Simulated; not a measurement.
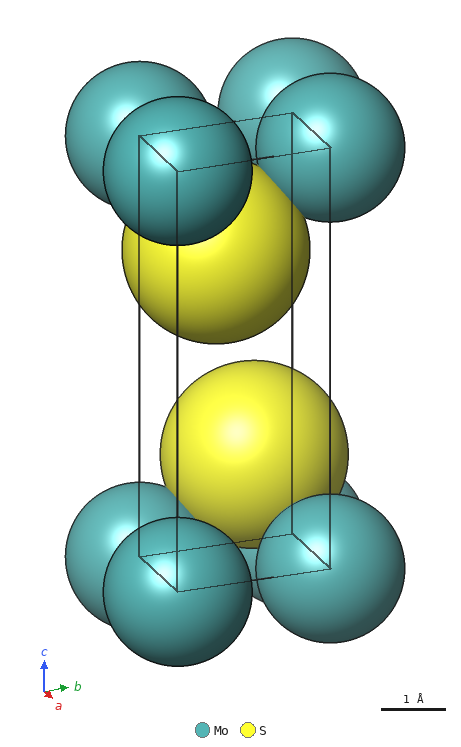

The image is a space-filling drawing of a crystal, viewed slightly off an axis. One conventional unit cell is framed, with atoms on its boundary repeated.

MoS2, cadmium iodide (CdI₂, 1T) type, space group P-3m1 (No. 164), a = 3.193 Å, b = 3.193 Å, c = 6.772 Å, α = 90.00°, β = 90.00°, γ = 120.00°. The structure was taken from a structure type filled with these elements by a generator (whether the compound takes this form wasn't checked). Earlier steps of the study, as a rule a relaxation of our own, may have changed the cell and positions, so they can lie some per cent off the listed ones. A calculation with the program used it as input.

This one geometry was computed with an electronic-structure code (DFT, plane waves, PAW) at four levels of theory: PBEsol, PBE with spin-orbit coupling, r2SCAN and LDA.

Which level gives the highest pressure at this volume, and what does that say about its equilibrium volume?

Highest: PBE with spin-orbit coupling (0.0 GPa), which points to the largest equilibrium volume. Lowest, with the smallest volume: LDA (-6.6 GPa). Levels within 0.5 GPa of each other can't be told apart.

How does the band gap change with the level of theory?

All levels give a metal.

Collect the results in a table.

| level | cutoff (eV) | k-mesh of the run's cell | gap (eV) | pressure (GPa) | absolute moment (μB/atom) |
| --- | --- | --- | --- | --- | --- |
| PBEsol | 420 | 12×12×6 | metal | -4.2 | 0.00 |
| PBE with spin-orbit coupling | 420 | 12×12×6 | metal | 0.0 | 0.00 |
| r2SCAN | 500 | 12×12×6 | metal | -1.1 | 0.00 |
| LDA | 420 | 12×12×6 | metal | -6.6 | 0.00 |

Gaps are taken on the k-mesh, the band path or extra points of each run.

Wall-clock times with 3 atoms in the input: LDA single point, 6.3 s; PBEsol single point, 6.7 s; r2SCAN single point, 35 s; PBE single point with spin-orbit coupling, 63 s. They ran on 2 threads of Arm Neoverse V1. Launch command: `dft run input.yaml --threads 2 --pin off --max-ram 2662MiB --backend cpu --events-out ev --progress --plain --runs-dir out`. This isn't a like-for-like benchmark. The hosts were shared with other jobs. The program was a development build.
